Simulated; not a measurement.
This input was run:

```
crystal:
  lattice:
    - [1.8482556086, 1.0670908732, 3.0185013423]
    - [-1.8482556086, 1.0670908732, 3.0185013423]
    - [0.0, -2.1341817463, 3.0185013423]
  atoms:
    - { symbol: Zr, position: [0.5, 0.5, 0.5] }
    - { symbol: S, position: [0.0, 0.0, 0.0] }
basis:
  ecutwfc: 420
kpoints:
  mp_grid: { grid: [18, 18, 18] }
  band_path:
    path:
      - [[0.0, 0.0, 0.0], [0.5, 0.50003452, 3.452e-05], [0.62500863, 0.62505178, 0.25004315]]
      - [[0.75002589, 0.37507767, 0.37505178], [0.0, 0.0, 0.0], [0.50001726, 0.50005178, 0.50003452], [0.75001726, 0.50006904, 0.25005178], [0.5, 0.50003452, 3.452e-05]]
    npoints: 14
hamiltonian:
  xc: pbe
scf:
  occupations: { method: gaussian, width: 0.1 }
  n_extra_bands: 6
output:
  forces: true
  stress: true
  eigenvalues: true
  populations: true
  dos: { projected: true, de: 0.02, nscf_kmesh: { grid: [22, 22, 22] } }
  bader: true
  write_density: true
  write_potential: true
  elf: true
  volumetric_format: npy
```

Run as:
```bash
dft run input.yaml --threads 1 --pin off --max-ram 2048MiB --backend cpu --events-out ev --progress --plain --runs-dir out
```

Predict the main features of the band structure and density of states. The path is Γ–X–U|K–Γ–L–W–X.

A metal: 5 bands cross the Fermi level along this path. The density of states at the Fermi level is about 1.3 per eV and cell (mean within 0.25 eV), or 0.67 per atom. By projected weight, the states within 0.3 eV of the Fermi level are Zr 4d (90 %).

The structure is an invented one, so it need not be a known or stable phase.

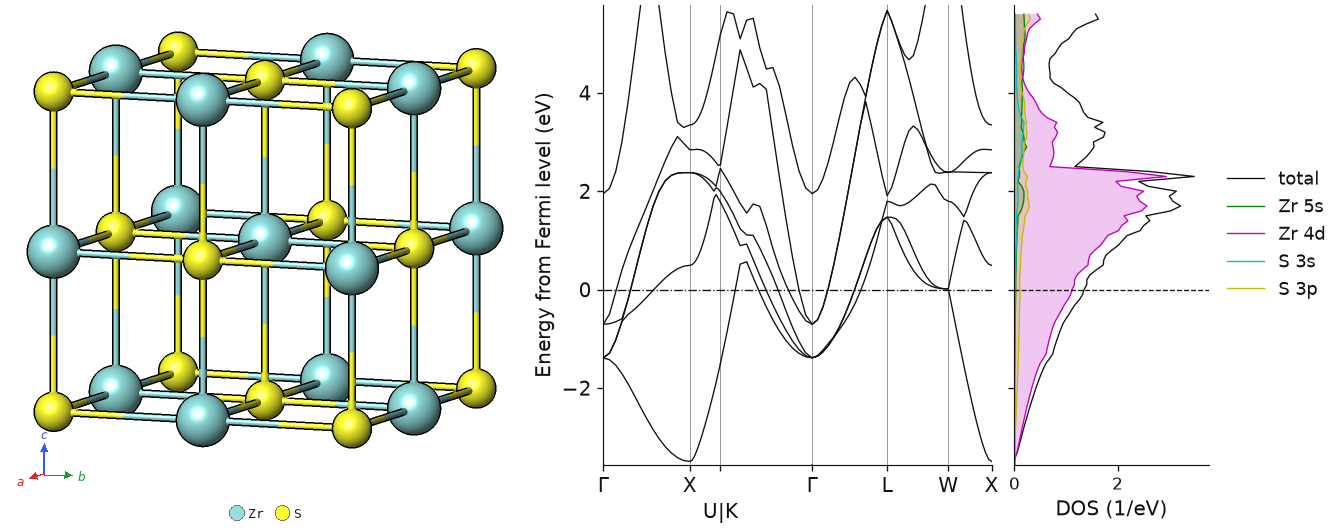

Band structure and density of states, beside the structure. Energies are counted from the Fermi level. The partial curves are projected on Löwdin-orthogonalised atomic shells.

Run time: the PBE single point behind this (2 atoms in its input) took 42 s on one thread of Arm Neoverse V2, with a peak memory of 0.61 GiB. The host was shared with other jobs. The program was a development build.
